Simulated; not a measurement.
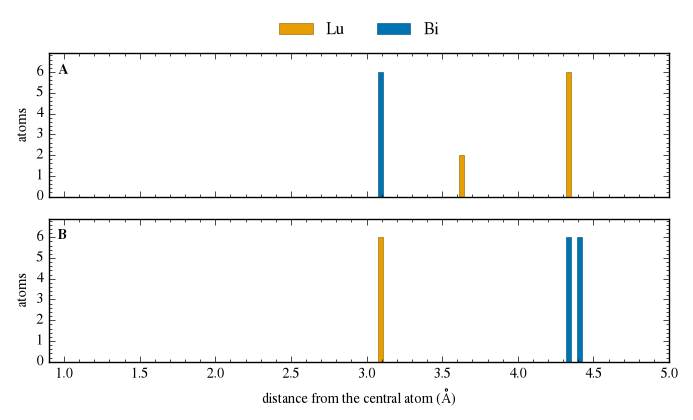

Neighbour shells computed from the structure of LuBi: each bar gives the number of atoms of one element at one distance (within 0.03 Å) from a central atom. Structure used: the input geometry of an electronic-structure calculation (not necessarily at equilibrium); the starting structure was generated, so it need not be a known form of this composition.

```
a = 4.333 Å, b = 4.333 Å, c = 7.259 Å, α = 90.00°, β = 90.00°, γ = 120.00°
Lu1  0.0000  0.0000  0.0000
Lu2  0.0000  0.0000  0.5000
Bi3  0.3333  0.6667  0.2500
Bi4  0.6667  0.3333  0.7500
```

### Which atom of the list is the centre of each panel?

panel A: Lu1 (or an equivalent site: Lu2); panel B: Bi3 (or an equivalent site: Bi4).

### Read off the nearest shells (six at most) of each panel.

Panel A: 6 Bi at 3.09 Å, 2 Lu at 3.63 Å, 6 Lu at 4.33 Å
Panel B: 6 Lu at 3.09 Å, 6 Bi at 4.33 Å, 6 Bi at 4.41 Å

Time and hardware: the PBEsol single point behind this (4 atoms in its input) needed 43 s (wall time) on 4 threads (processor not recorded). The program was a development build.
